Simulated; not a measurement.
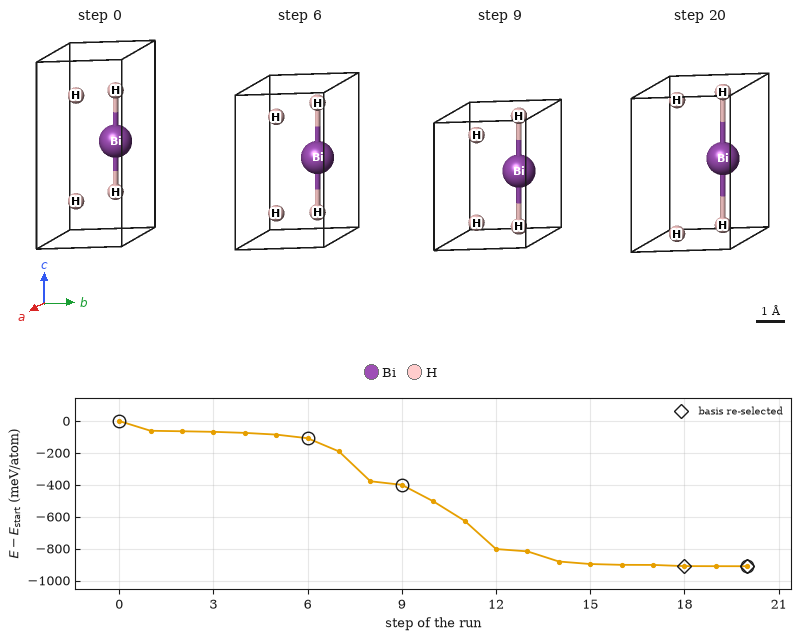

Frames of a relaxation of a crystal of BiH₄ (a generated structure, set up in P-6m2) (coarse preliminary run), marked on the history of the run. A ball-and-stick model of the cell of the calculation, seen slightly off an axis.

Method: DFT PBE, scalar-relativistic, plane waves, PAW.

The input:
```yaml
crystal:
  lattice:
    - [3.12229894, 0.0, 0.0]
    - [-1.56114947, 2.7039902, 0.0]
    - [0.0, 0.0, 7.01230106]
  atoms:
    - { symbol: Bi, position: [0.33333333, 0.66666667, 0.5] }
    - { symbol: H, position: [0.33333333, 0.66666667, 0.77107363] }
    - { symbol: H, position: [0.33333333, 0.66666667, 0.22892637] }
    - { symbol: H, position: [0.66666667, 0.33333333, 0.7828188] }
    - { symbol: H, position: [0.66666667, 0.33333333, 0.2171812] }
basis:
  ecutwfc: 420
kpoints:
  mp_grid: { grid: [6, 6, 4] }
hamiltonian:
  xc: pbe
scf:
  occupations: { method: gaussian, width: 0.1 }
  lower_state_search: "off"
output:
  forces: true
  stress: true
  eigenvalues: true
relax:
  adjacent_minimum: "off"
  f_tol: 0.04
  max_steps: 70
  cell: { stress_tol: 0.4 }
```

Run as
```bash
dft run input.yaml --threads 1 --pin off --max-ram 2560MiB --backend cpu --events-out ev --progress --plain --runs-dir out
```

What happens along the run?

Answer. The largest moves relative to the cell, 0.93 Å, are those of H2 and H3. H2 goes along +c. Bi stays in place. The drawn cell changes as follows: a = b 3.122 → 3.631 Å (+16.3 %), c 7.012 → 5.764 Å (−17.8 %); the volume changes by +11.2 %. Near-neighbour distances that change, for instance: H2–H3 3.211 → 0.781 Å, H4–H5 3.046 → 0.752 Å, Bi1–H2 1.901 → 2.491 Å, Bi1–Bi1 3.122 → 3.631 Å. New near contacts form, among them: H4–H5 (3.05 → 0.75 Å). The space group stays P-6m2 (No. 187). After 18 accepted moves (20 points after the start) the energy has fallen by 910 meV per atom. The largest force component goes from 1.3 to 0.0099 eV/Å. Pressure: 7.45 GPa at the start and 0.21 GPa at the end. The SCF was repeated twice at an unchanged geometry on a basis and grid sized afresh for the cell, which shifted the energy by 7.4 meV per atom at most. Cost: 80 s on 1 thread of Intel(R) Xeon(R) Processor @ 2.50GHz (Skylake/Cascade Lake), on a shared host, peak memory 0.36 GiB. Energy changes below include the shifts from bases selected anew. From step 0 to 6: H atoms move most (0.48 Å), volume −10.0 %, energy −108 meV per atom. From step 6 to 9: H atoms move most (0.38 Å), volume −12.3 %, energy −292 meV per atom. From step 9 to 20: H atoms move most (0.53 Å), volume +40.7 %, energy −510 meV per atom.

```json
{"step": "0", "E − E(0), meV/atom": "0.00", "largest force component, eV/Å": "1.2849", "pressure, GPa": "7.45", "volume, Å³/atom": "11.841", "note": ""}
{"step": "1", "E − E(0), meV/atom": "-61.33", "largest force component, eV/Å": "0.1800", "pressure, GPa": "-1.33", "volume, Å³/atom": "13.017", "note": ""}
{"step": "2", "E − E(0), meV/atom": "-64.36", "largest force component, eV/Å": "0.1341", "pressure, GPa": "0.53", "volume, Å³/atom": "12.628", "note": ""}
{"step": "3", "E − E(0), meV/atom": "-67.98", "largest force component, eV/Å": "0.0898", "pressure, GPa": "-0.19", "volume, Å³/atom": "12.502", "note": ""}
{"step": "4", "E − E(0), meV/atom": "-74.50", "largest force component, eV/Å": "0.2134", "pressure, GPa": "-0.10", "volume, Å³/atom": "11.843", "note": ""}
{"step": "5", "E − E(0), meV/atom": "-85.28", "largest force component, eV/Å": "0.3894", "pressure, GPa": "0.17", "volume, Å³/atom": "11.219", "note": ""}
{"step": "6", "E − E(0), meV/atom": "-107.93", "largest force component, eV/Å": "0.7806", "pressure, GPa": "0.86", "volume, Å³/atom": "10.660", "note": ""}
{"step": "7", "E − E(0), meV/atom": "-190.75", "largest force component, eV/Å": "1.7447", "pressure, GPa": "1.90", "volume, Å³/atom": "10.059", "note": ""}
{"step": "8", "E − E(0), meV/atom": "-377.62", "largest force component, eV/Å": "2.8102", "pressure, GPa": "4.76", "volume, Å³/atom": "9.631", "note": ""}
{"step": "9", "E − E(0), meV/atom": "-400.11", "largest force component, eV/Å": "5.6249", "pressure, GPa": "13.34", "volume, Å³/atom": "9.351", "note": ""}
{"step": "10", "E − E(0), meV/atom": "-502.99", "largest force component, eV/Å": "1.3228", "pressure, GPa": "2.17", "volume, Å³/atom": "10.217", "note": ""}
{"step": "11", "E − E(0), meV/atom": "-625.36", "largest force component, eV/Å": "2.7997", "pressure, GPa": "1.92", "volume, Å³/atom": "10.492", "note": ""}
{"step": "12", "E − E(0), meV/atom": "-802.39", "largest force component, eV/Å": "2.6872", "pressure, GPa": "2.42", "volume, Å³/atom": "10.952", "note": ""}
{"step": "13", "E − E(0), meV/atom": "-816.91", "largest force component, eV/Å": "5.1770", "pressure, GPa": "6.83", "volume, Å³/atom": "11.293", "note": ""}
{"step": "14", "E − E(0), meV/atom": "-880.46", "largest force component, eV/Å": "1.6710", "pressure, GPa": "-2.31", "volume, Å³/atom": "12.988", "note": ""}
{"step": "15", "E − E(0), meV/atom": "-896.22", "largest force component, eV/Å": "1.1081", "pressure, GPa": "-0.58", "volume, Å³/atom": "12.614", "note": ""}
{"step": "16", "E − E(0), meV/atom": "-901.37", "largest force component, eV/Å": "0.2769", "pressure, GPa": "0.26", "volume, Å³/atom": "12.745", "note": ""}
{"step": "17", "E − E(0), meV/atom": "-901.91", "largest force component, eV/Å": "0.0392", "pressure, GPa": "0.01", "volume, Å³/atom": "12.897", "note": ""}
{"step": "18", "E − E(0), meV/atom": "-909.30", "largest force component, eV/Å": "0.0688", "pressure, GPa": "0.57", "volume, Å³/atom": "12.897", "note": "same geometry, new basis"}
{"step": "19", "E − E(0), meV/atom": "-909.76", "largest force component, eV/Å": "0.0105", "pressure, GPa": "0.21", "volume, Å³/atom": "13.161", "note": ""}
{"step": "20", "E − E(0), meV/atom": "-910.05", "largest force component, eV/Å": "0.0099", "pressure, GPa": "0.21", "volume, Å³/atom": "13.161", "note": "same geometry, new basis"}
```

Limits of the set-up: without a dispersion correction the spacing of layers or molecules that only dispersion holds together is unreliable.
